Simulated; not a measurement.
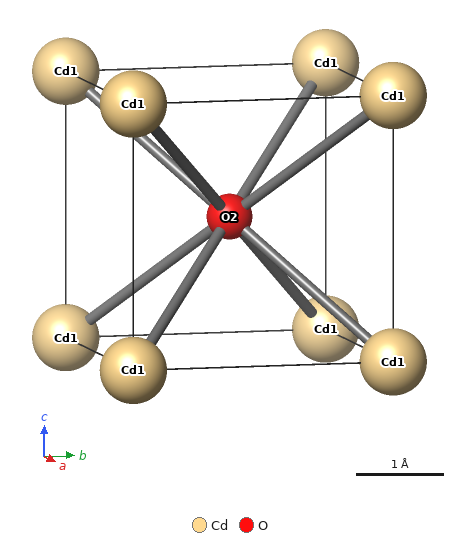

**Figure 1.** The structure as given in the input (ball-and-stick view of the cell of the calculation, seen slightly off an axis; atoms are numbered from 1 in the order of the input).

# CdO: geometry relaxation (part 1 of 2)

CdO (Pm-3m, 2 atoms in the cell), computed with DFT, PBE, PAW with the program's default frozen-core files, scalar-relativistic, no spin polarisation.

The structure was built on a prototype by a generator; it need not be a known phase. It belongs to a series of runs on one base structure; here: cell and atoms relaxed from a first guess. Figures and captions count atoms from 1; the log counts them from 0 in places.

**The program's output**
```
Engine: dft, aarch64-unknown-linux-gnu
Pseudopotentials: kind: paw
Pseudopotential: Cd, paw, valence charge 20, recommended cutoff 420 eV (normal), Cd.paw
Pseudopotential: O, paw, valence charge 6, recommended cutoff 420 eV (normal), O.paw
Functional definition: PBE
  parameter kappa = 0.804
  parameter beta = 0.06672455060314922
  exchange = pbe_x(kappa = kappa, mu = beta*pi^2/3)
  correlation = pbe_c(beta = beta)
Crystal: 2 atoms, lattice volume = 30.286 Å³
Basis set: ecut = 420 eV, 619 PW (Γ), exchange–correlation on 48×48×48 points (8 copies of the dense FFT grid, shifted against one another)
Bands: 17, of which v1, the nominal top of the filled ones, is band 13 counted from 1 (12 counted from 0)
Symmetry: 48 space group operations
Space group: Pm-3m (ITA 221), of the structure as read, at distance tolerance 3.1e-5 Å
k-points: 84 of 2197
Non-local potential: Cd, projectors of the file, l = 0: 3, l = 1: 2, l = 2: 2, l = 3: 1
Non-local potential: O, projectors of the file, l = 0: 2, l = 1: 2, l = 2: 1
PAW form: soft (Blöchl's): semilocal exchange-correlation on the pseudo side does not see the compensation charge
PAW one-centre angular grid: Cd, 590 points (default); XC on 64 Gauss nodes
PAW one-centre angular grid: O, 110 points (default); XC on 64 Gauss nodes
Initial density: superposition of atomic densities (neutral atoms: chi_scale 0, normalization atom), corrected by the library's trained network
Initial wavefunctions: pseudopotential atomic-orbital guess
Functional: x = pbe(κ = 0.804, μ = 0.2195149727645171), c = pbe(β = 0.06672455060314922)
SCF iter   1: F=—  HF=-8820.355685 eV  |F-HF|=—  |Δ(HF+E_count)|=         —  Δρ=2.51e-3  dr2=2.18e-3  ethr=1.77e-3  ⟨swp⟩=5.4  Hψ=6539  notcnv=0
preconditioner: auto → none  [insulator: Δε(μ)=0.219 eV  Ē_g=14.320 eV  σ=0.030 eV  W_gap=0.75  n_scr=6 (ndim 8)  ℏωp=28.6 eV  f_vac=0.000  D(μ)=0.50/eV (n_scr^D=0)  ε∞_Penn≈5.0]
SCF iter   2: F=—  HF=-8820.355621 eV  |F-HF|=—  |Δ(HF+E_count)|=   6.38e-5  Δρ=8.75e-4  dr2=2.07e-4  ethr=8.39e-6  ⟨swp⟩=2.8  Hψ=2938  notcnv=0
SCF iter   3: F=—  HF=-8820.355654 eV  |F-HF|=—  |Δ(HF+E_count)|=   3.33e-5  Δρ=2.33e-4  dr2=2.08e-5  ethr=7.97e-7  ⟨swp⟩=2.6  Hψ=2444  notcnv=0
SCF iter   4: F=—  HF=-8820.355663 eV  |F-HF|=—  |Δ(HF+E_count)|=   8.61e-6  Δρ=6.59e-5  dr2=5.77e-7  ethr=8.00e-8  ⟨swp⟩=2.0  Hψ=2046  notcnv=0
iter 5 did not close the SCF: its close was put off for the readings that it lacked (scf_convergence_deferred on its scf_iter line)
SCF iter   5: F=-8820.355664 eV  HF=-8820.355664 eV  |F-HF|=2.70e-8  |Δ(HF+E_count)|=   1.05e-6  Δρ=8.32e-6  dr2=6.20e-9  ethr=2.22e-9  ⟨swp⟩=2.0  Hψ=2187  notcnv=0
SCF iter   6: F=-8820.355664 eV  HF=-8820.355664 eV  |F-HF|=2.53e-10  |Δ(HF+E_count)|=   2.91e-8  Δρ=8.93e-7  dr2=3.23e-10  ethr=2.38e-11  ⟨swp⟩=2.0  Hψ=4276  notcnv=0
SCF 1 converged in 6 iterations: F = -8820.355664 eV  dr2 = 3.23e-10
  greatest PAW one-centre occupation: 1.000 electrons in one spin orbital (limit 2), on the Cd atom at site 0 (counted from 0), in its partial waves of l = 0
relax step   1: F+E_penalty+E_count = -8820.35566407 eV  Δ(F+E_penalty+E_count) = +0.000e0 eV  max|allowed force component| = 1.726e-29 eV/Å  Δτ_max = 0.0000 Å  P = -15.063 GPa  Ω = 30.286 Å³  (6 SCF iters, dr2 threshold 1.00e-7 eV, accepted)
Crystal: 2 atoms, lattice volume = 26.069 Å³
Basis set: ecut = 420 eV, 485 PW (Γ), exchange–correlation on 48×48×48 points (8 copies of the dense FFT grid, shifted against one another)
Initial density: handed on by an earlier stage of this run
Initial wavefunctions: those handed on with the density
iter 1 solved again at ethr=4.11e-5 eV; its pass at ethr=3.10e-3 eV (dr2=1.07e-2 eV) is discarded
SCF iter   1: F=—  HF=-8820.639302 eV  |F-HF|=—  |Δ(HF+E_count)|=         —  Δρ=7.41e-3  dr2=1.04e-2  ethr=4.11e-5  ⟨swp⟩=1.1  Hψ=8780  notcnv=0
preconditioner: auto → none  [insulator: Δε(μ)=0.115 eV  Ē_g=15.505 eV  σ=0.030 eV  W_gap=0.72  n_scr=6 (ndim 8)  ℏωp=30.9 eV  f_vac=0.000  D(μ)=0.24/eV (n_scr^D=0)  ε∞_Penn≈5.0]
SCF iter   2: F=—  HF=-8820.636793 eV  |F-HF|=—  |Δ(HF+E_count)|=   2.51e-3  Δρ=4.14e-3  dr2=1.60e-3  ethr=4.02e-5  ⟨swp⟩=2.0  Hψ=2436  notcnv=0
SCF iter   3: F=—  HF=-8820.636714 eV  |F-HF|=—  |Δ(HF+E_count)|=   7.84e-5  Δρ=1.39e-3  dr2=2.53e-4  ethr=6.15e-6  ⟨swp⟩=2.2  Hψ=2525  notcnv=0
SCF iter   4: F=—  HF=-8820.636746 eV  |F-HF|=—  |Δ(HF+E_count)|=   3.14e-5  Δρ=1.60e-4  dr2=7.38e-6  ethr=9.72e-7  ⟨swp⟩=2.0  Hψ=2186  notcnv=0
SCF iter   5: F=—  HF=-8820.636722 eV  |F-HF|=—  |Δ(HF+E_count)|=   2.34e-5  Δρ=1.53e-5  dr2=3.11e-8  ethr=2.84e-8  ⟨swp⟩=2.1  Hψ=1690  notcnv=0
SCF iter   6: F=-8820.636722 eV  HF=-8820.636722 eV  |F-HF|=3.35e-10  |Δ(HF+E_count)|=   2.99e-9  Δρ=2.18e-6  dr2=5.24e-10  ethr=1.19e-10  ⟨swp⟩=1.6  Hψ=4089  notcnv=0
SCF 2 converged in 6 iterations: F = -8820.636722 eV  dr2 = 5.24e-10
relax step   2: F+E_penalty+E_count = -8820.63672247 eV  Δ(F+E_penalty+E_count) = -2.811e-1 eV  max|allowed force component| = 8.546e-31 eV/Å  Δτ_max = 0.0000 Å  P = -3.483 GPa  Ω = 26.069 Å³  energy of the carried Pulay correction = +1.340e-2 eV  (6 SCF iters, dr2 threshold 2.00e-7 eV, accepted)
Crystal: 2 atoms, lattice volume = 25.023 Å³
Basis set: ecut = 420 eV, 461 PW (Γ), exchange–correlation on 48×48×48 points (8 copies of the dense FFT grid, shifted against one another)
iter 1 solved again at ethr=4.58e-6 eV; its pass at ethr=3.10e-3 eV (dr2=1.19e-3 eV) is discarded
SCF iter   1: F=—  HF=-8820.647644 eV  |F-HF|=—  |Δ(HF+E_count)|=         —  Δρ=2.56e-3  dr2=1.16e-3  ethr=4.58e-6  ⟨swp⟩=1.2  Hψ=8570  notcnv=0
preconditioner: auto → none  [insulator: Δε(μ)=0.174 eV  Ē_g=15.820 eV  σ=0.030 eV  W_gap=0.78  n_scr=6 (ndim 8)  ℏωp=31.5 eV  f_vac=0.000  D(μ)=0.19/eV (n_scr^D=0)  ε∞_Penn≈5.0]
SCF iter   2: F=—  HF=-8820.647387 eV  |F-HF|=—  |Δ(HF+E_count)|=   2.57e-4  Δρ=1.24e-3  dr2=2.03e-4  ethr=4.47e-6  ⟨swp⟩=2.6  Hψ=2364  notcnv=0
SCF iter   3: F=—  HF=-8820.647366 eV  |F-HF|=—  |Δ(HF+E_count)|=   2.03e-5  Δρ=2.72e-4  dr2=1.55e-5  ethr=7.79e-7  ⟨swp⟩=2.7  Hψ=2394  notcnv=0
SCF iter   4: F=—  HF=-8820.647376 eV  |F-HF|=—  |Δ(HF+E_count)|=   9.79e-6  Δρ=6.32e-5  dr2=5.42e-7  ethr=5.94e-8  ⟨swp⟩=2.0  Hψ=2116  notcnv=0
iter 5 did not close the SCF: its close was put off for the readings that it lacked (scf_convergence_deferred on its scf_iter line)
SCF iter   5: F=-8820.647376 eV  HF=-8820.647376 eV  |F-HF|=6.00e-11  |Δ(HF+E_count)|=   1.53e-7  Δρ=5.79e-6  dr2=2.19e-9  ethr=2.08e-9  ⟨swp⟩=2.1  Hψ=1906  notcnv=0
SCF iter   6: F=-8820.647376 eV  HF=-8820.647376 eV  |F-HF|=2.73e-11  |Δ(HF+E_count)|=  1.60e-10  Δρ=4.92e-7  dr2=2.07e-11  ethr=8.43e-12  ⟨swp⟩=1.1  Hψ=4027  notcnv=0
SCF 3 converged in 6 iterations: F = -8820.647376 eV  dr2 = 2.07e-11
relax step   3: F+E_penalty+E_count = -8820.64737635 eV  Δ(F+E_penalty+E_count) = -1.065e-2 eV  max|allowed force component| = 1.085e-30 eV/Å  Δτ_max = 0.0000 Å  P = +1.535 GPa  Ω = 25.023 Å³  energy of the carried Pulay correction = +1.705e-2 eV  (6 SCF iters, dr2 threshold 2.00e-7 eV, accepted)
Crystal: 2 atoms, lattice volume = 25.317 Å³
iter 1 solved again at ethr=7.26e-7 eV; its pass at ethr=3.10e-3 eV (dr2=1.89e-4 eV) is discarded
SCF iter   1: F=—  HF=-8820.647752 eV  |F-HF|=—  |Δ(HF+E_count)|=         —  Δρ=7.64e-4  dr2=1.06e-4  ethr=7.26e-7  ⟨swp⟩=2.0  Hψ=8543  notcnv=0
preconditioner: auto → none  [insulator: Δε(μ)=0.152 eV  Ē_g=15.705 eV  σ=0.030 eV  W_gap=0.77  n_scr=6 (ndim 8)  ℏωp=31.3 eV  f_vac=0.000  D(μ)=0.20/eV (n_scr^D=0)  ε∞_Penn≈5.0]
SCF iter   2: F=—  HF=-8820.647734 eV  |F-HF|=—  |Δ(HF+E_count)|=   1.85e-5  Δρ=3.72e-4  dr2=1.87e-5  ethr=4.07e-7  ⟨swp⟩=2.0  Hψ=2096  notcnv=0
SCF iter   3: F=—  HF=-8820.647732 eV  |F-HF|=—  |Δ(HF+E_count)|=   1.80e-6  Δρ=9.33e-5  dr2=1.83e-6  ethr=7.19e-8  ⟨swp⟩=2.9  Hψ=2485  notcnv=0
iter 4 did not close the SCF: its close was put off for the readings that it lacked (scf_convergence_deferred on its scf_iter line)
SCF iter   4: F=-8820.647732 eV  HF=-8820.647732 eV  |F-HF|=1.02e-8  |Δ(HF+E_count)|=   1.07e-7  Δρ=2.18e-5  dr2=8.25e-8  ethr=7.05e-9  ⟨swp⟩=2.1  Hψ=2134  notcnv=0
iter 5 did not close the SCF: its close was put off for the readings that it lacked (scf_convergence_deferred on its scf_iter line)
SCF iter   5: F=-8820.647732 eV  HF=-8820.647732 eV  |F-HF|=7.28e-12  |Δ(HF+E_count)|=   5.97e-9  Δρ=1.98e-6  dr2=3.56e-10  ethr=3.17e-10  ⟨swp⟩=2.5  Hψ=2051  notcnv=0
SCF iter   6: F=-8820.647732 eV  HF=-8820.647732 eV  |F-HF|=3.64e-12  |Δ(HF+E_count)|=  1.09e-11  Δρ=1.22e-7  dr2=1.23e-12  ethr=1.37e-12  ⟨swp⟩=1.0  Hψ=4270  notcnv=0
SCF 4 converged in 6 iterations: F = -8820.647732 eV  dr2 = 1.23e-12
relax step   4: F+E_penalty+E_count = -8820.64773191 eV  Δ(F+E_penalty+E_count) = -3.556e-4 eV  max|allowed force component| = 1.315e-29 eV/Å  Δτ_max = 0.0000 Å  P = +0.001 GPa  Ω = 25.317 Å³  energy of the carried Pulay correction = +1.601e-2 eV  (6 SCF iters, dr2 threshold 2.00e-7 eV, accepted)
Basis set: ecut = 420 eV, 485 PW (Γ), exchange–correlation on 40×40×40 points (8 copies of the dense FFT grid, shifted against one another)
Initial wavefunctions: pseudopotential atomic-orbital guess (no wavefunctions were taken with the density)
iter 1 solved again at ethr=9.92e-8 eV; its pass at ethr=3.10e-3 eV (dr2=2.58e-5 eV) is discarded
SCF iter   1: F=—  HF=-8820.640586 eV  |F-HF|=—  |Δ(HF+E_count)|=         —  Δρ=8.88e-4  dr2=2.81e-5  ethr=9.92e-8  ⟨swp⟩=2.9  Hψ=9881  notcnv=0
preconditioner: auto → none  [insulator: Δε(μ)=0.154 eV  Ē_g=15.708 eV  σ=0.030 eV  W_gap=0.77  n_scr=6 (ndim 8)  ℏωp=31.3 eV  f_vac=0.000  D(μ)=0.20/eV (n_scr^D=0)  ε∞_Penn≈5.0]
SCF iter   2: F=—  HF=-8820.640543 eV  |F-HF|=—  |Δ(HF+E_count)|=   4.24e-5  Δρ=4.05e-4  dr2=5.48e-6  ethr=9.92e-8  ⟨swp⟩=2.0  Hψ=2186  notcnv=0
SCF iter   3: F=—  HF=-8820.640549 eV  |F-HF|=—  |Δ(HF+E_count)|=   5.38e-6  Δρ=9.20e-5  dr2=7.78e-7  ethr=2.11e-8  ⟨swp⟩=2.0  Hψ=2186  notcnv=0
SCF iter   4: F=—  HF=-8820.640548 eV  |F-HF|=—  |Δ(HF+E_count)|=   1.00e-6  Δρ=2.14e-5  dr2=3.40e-8  ethr=2.99e-9  ⟨swp⟩=2.0  Hψ=2295  notcnv=0
SCF iter   5: F=—  HF=-8820.640548 eV  |F-HF|=—  |Δ(HF+E_count)|=   3.02e-8  Δρ=2.75e-6  dr2=4.60e-10  ethr=1.31e-10  ⟨swp⟩=2.4  Hψ=2416  notcnv=0
SCF iter   6: F=-8820.640548 eV  HF=-8820.640548 eV  |F-HF|=0.00e0  |Δ(HF+E_count)|=  8.17e-10  Δρ=1.53e-7  dr2=1.83e-12  ethr=1.00e-12  ⟨swp⟩=3.2  Hψ=6144  notcnv=0
SCF 5 converged in 6 iterations: F = -8820.640548 eV  dr2 = 1.83e-12
relax step   5: F+E_penalty+E_count = -8820.64054764 eV  Δ(F+E_penalty+E_count) = +7.184e-3 eV  max|allowed force component| = 1.236e-29 eV/Å  Δτ_max = 0.0000 Å  P = -0.504 GPa  Ω = 25.317 Å³  stress off target by 5.04e-1 GPa  SCF on the basis re-selected at this cell (its energy is not comparable with the rows above)  (6 SCF iters)
basis re-selected at this cell: Δ(F+E_penalty+E_count) = +7.184e-3 eV, ΔP = -0.505 GPa vs the last step (what re-selecting the basis moved, of the pressure what is left beyond the Pulay correction that the steps carried, after the strain that the cell walked since its last selection, with what the two solves' SCF thresholds leave and, on support functions, any second-order correction that the steps lacked; it is no measure of the basis error at this ecutwfc). The dense FFT grid was sized anew with the basis: this SCF ran on 20×20×20 points, the steps before it on 24×24×24, so part of this shift can come from that change (see relax.cell in the input reference). This SCF's stress stands 5.04e-1 GPa from its target on what of the cell is left free (relax.cell.stress_tol is 5.00e-2 GPa) and its largest allowed force component is 1.24e-29 eV/Å (relax.f_tol is 5.00e-3 eV/Å): not within both, so this SCF does not close the relaxation
Crystal: 2 atoms, lattice volume = 25.219 Å³
iter 1 solved again at ethr=7.55e-8 eV; its pass at ethr=3.10e-3 eV (dr2=1.96e-5 eV) is discarded
```

The run behind this (2 atoms in its input) took 14 s of wall time on one thread of Arm Neoverse V1, with a peak memory of 0.32 GiB. Launch command: `dft run input.yaml --threads 1 --pin off --max-ram 2048MiB --backend cpu --events-out ev --progress --plain --runs-dir out`. The host was shared with other jobs. The program was a development build.
